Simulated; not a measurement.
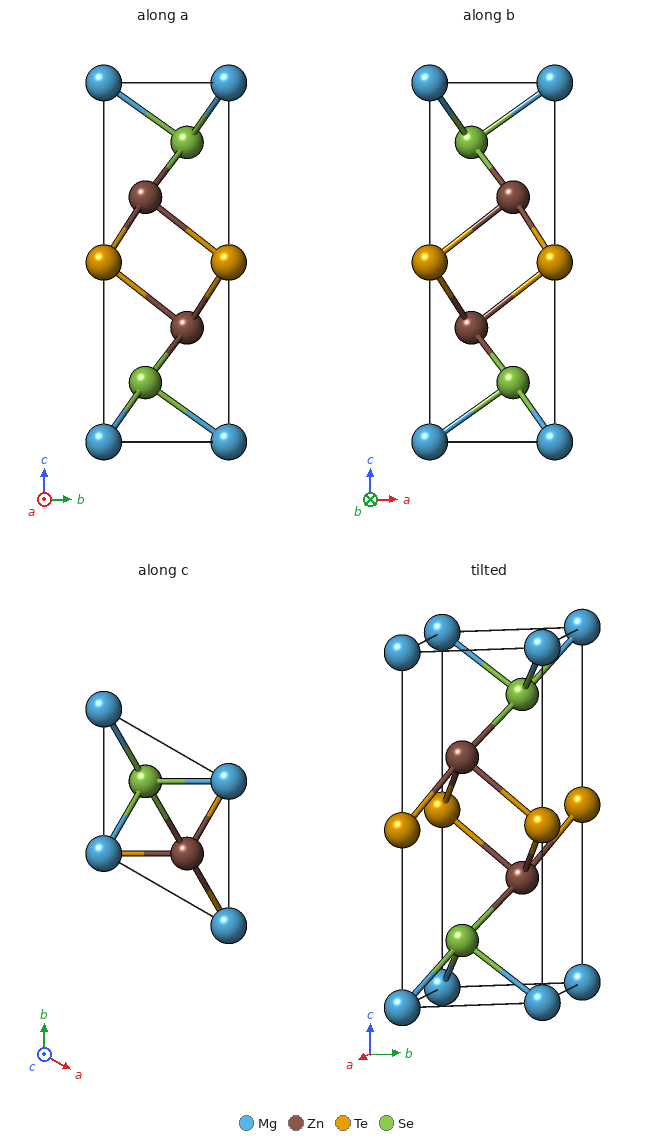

Figure: ball-and-stick view along the a axis, along the b axis, along the c axis and slightly off an axis. The conventional unit cell is outlined; an atom on or near a face, edge or corner is repeated at each equivalent position.

Lattice parameters: a = 3.9113 Å, b = 3.9113 Å, c = 9.7244 Å, α = 90.000°, β = 90.000°, γ = 120.000°.

**Record the structure as a CIF in P1 with every atom of the cell, with free fractional coordinates to two decimals.**

```cif
data_structure
_symmetry_space_group_name_H-M 'P 1'
_symmetry_Int_Tables_number 1
_cell_length_a 3.9113
_cell_length_b 3.9113
_cell_length_c 9.7244
_cell_angle_alpha 90.000
_cell_angle_beta 90.000
_cell_angle_gamma 120.000
_cell_volume 128.83
loop_
_atom_site_label
_atom_site_type_symbol
_atom_site_fract_x
_atom_site_fract_y
_atom_site_fract_z
_atom_site_occupancy
Mg1 Mg 0.00 0.00 0.00 1
Zn1 Zn 0.3333 0.6667 0.32 1
Zn2 Zn 0.6667 0.3333 0.68 1
Te1 Te 0.00 0.00 0.50 1
Se1 Se 0.3333 0.6667 0.83 1
Se2 Se 0.6667 0.3333 0.17 1
```

Origin of the cell: a structure type filled with these elements by a generator (whether the compound takes this form wasn't checked). It is drawn as it came out of a relaxation with DFT PBE, scalar-relativistic, plane waves, PAW.

Time and hardware: the PBE cell relaxation behind this (6 atoms in its input) needed 1.7 min (wall time) on one thread of Intel Xeon Platinum 8375C (Ice Lake), with a peak memory of 0.72 GiB. The command was `dft run input.yaml --threads 1 --pin off --max-ram 2560MiB --backend cpu --events-out ev --progress --plain --runs-dir out`. The host was shared, and the program was a development build.
